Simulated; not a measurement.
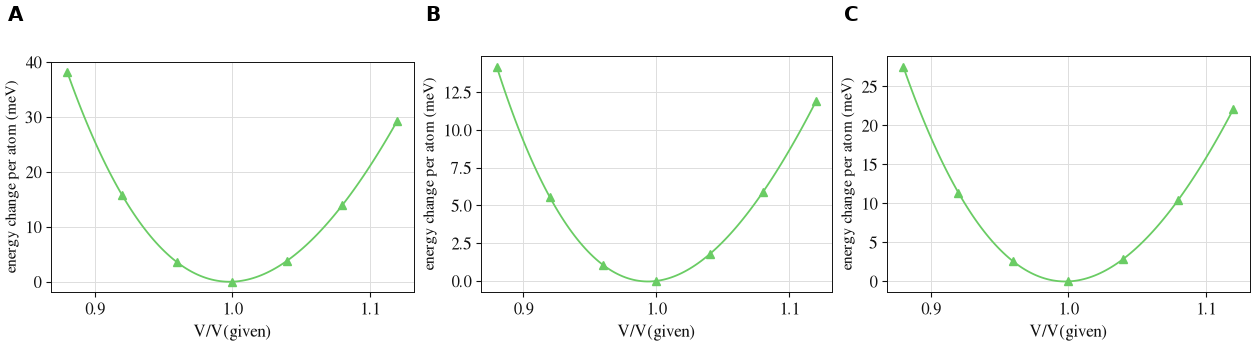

Each panel shows the energy change per atom against V/V(given) for one of these solids: Ba, Im-3m (No. 229), 53.9 Å³/atom; Ca, P6_3/mmc (No. 194), 38.2 Å³/atom; K, P6_3/mmc (No. 194), 64.7 Å³/atom.

How it was computed, with an electronic-structure code: plane-wave DFT, scalar-relativistic PAW made under PBE with cores redone for the functional, no dispersion; the given relaxed cell is scaled uniformly, energy at zero smearing counts from the unscaled cell, pressure at the given Fermi-Dirac smearing is positive in compression. Level: LDA, no spin polarisation.

Q: Match the panels to the solids.

A: A is Ca (energy change per atom from 0.00 meV to 38.18 meV, V0 38.15 Å³/atom, B0 19.4 GPa); B is K (energy change per atom from 0.00 meV to 14.20 meV, V0 64.26 Å³/atom, B0 4.47 GPa); C is Ba (energy change per atom from 0.00 meV to 27.56 meV, V0 53.73 Å³/atom, B0 10.2 GPa).

Cost: 21 timed runs behind this took 1.3 to 4.3 s of wall time each (median 1.8 s), on 2 to 4 threads (processor not recorded). The program was a development build.
